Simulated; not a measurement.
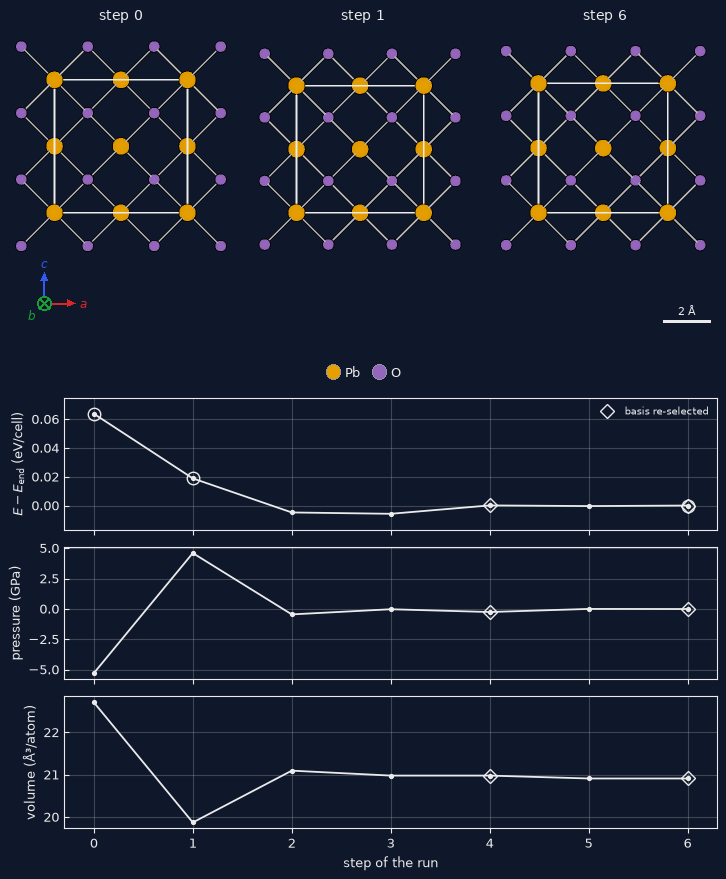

Frames of a relaxation of solid PbO (built on the zincblende type), marked on the history of the run. The picture is a ball-and-stick view of the conventional cell (4 times the calculation's cell), seen along the b axis. Lengths and directions refer to the drawn axes.

The calculation used DFT, LDA, plane waves, PAW.

Input
```yaml
crystal:
  lattice:
    - [0.0, 2.8317425422, 2.8317425422]
    - [2.8317425422, 0.0, 2.8317425422]
    - [2.8317425422, 2.8317425422, 0.0]
  atoms:
    - { symbol: Pb, position: [0.0, 0.0, 0.0] }
    - { symbol: O, position: [0.25, 0.25, 0.25] }
kpoints:
  mp_grid: { grid: [8, 8, 8] }
hamiltonian:
  xc: lda
scf:
  occupations: { method: fermi_dirac, width: 0.02 }
relax:
  f_tol: 0.005
  cell: {}
```

Command:
```bash
dft run input.yaml --threads 2 --pin off --max-ram 2211MiB --backend cpu --events-out ev --progress --plain --runs-dir out
```

**What happens along the run?**

No atom moves by more than 0.005 Å relative to the cell. The drawn cell changes as follows: a = b = c 5.663 → 5.510 Å (−2.7 %); the volume changes by −7.9 %. Among the contacts that change: Pb1–O2 2.452 → 2.386 Å. The space group stays F-43m (No. 216). Over 4 accepted moves (6 points after the start) the energy falls by 63.7 meV per cell of the calculation. All forces vanish by symmetry, so only the cell relaxes. Pressure: −5.29 GPa at the start and −0.01 GPa at the end. At 2 points the geometry stayed and the basis and grid were re-selected for the new cell (energy shift of 5.8 meV per cell of the calculation at most each time). Energy changes below include the shifts from bases selected anew. From step 0 to 1: volume −12.5 %, energy −44.9 meV per cell of the calculation. From step 1 to 6: volume +5.2 %, energy −18.9 meV per cell of the calculation.

```tsv
step	E − E(0), meV/atom	pressure, GPa	volume, Å³/atom	note
0	0.00	-5.29	22.707	
1	-22.44	4.59	19.870	
2	-34.27	-0.46	21.095	
3	-34.74	-0.03	20.978	
4	-31.83	-0.26	20.978	same geometry, new basis
5	-32.06	-0.01	20.909	
6	-31.87	-0.01	20.909	same geometry, new basis
```

Run time: the LDA relaxation behind this (2 atoms in its input) needed 4.9 s of wall time on 2 threads of Arm Neoverse V2, with a peak memory of 0.3 GiB. The host was shared, and the program was a development build.
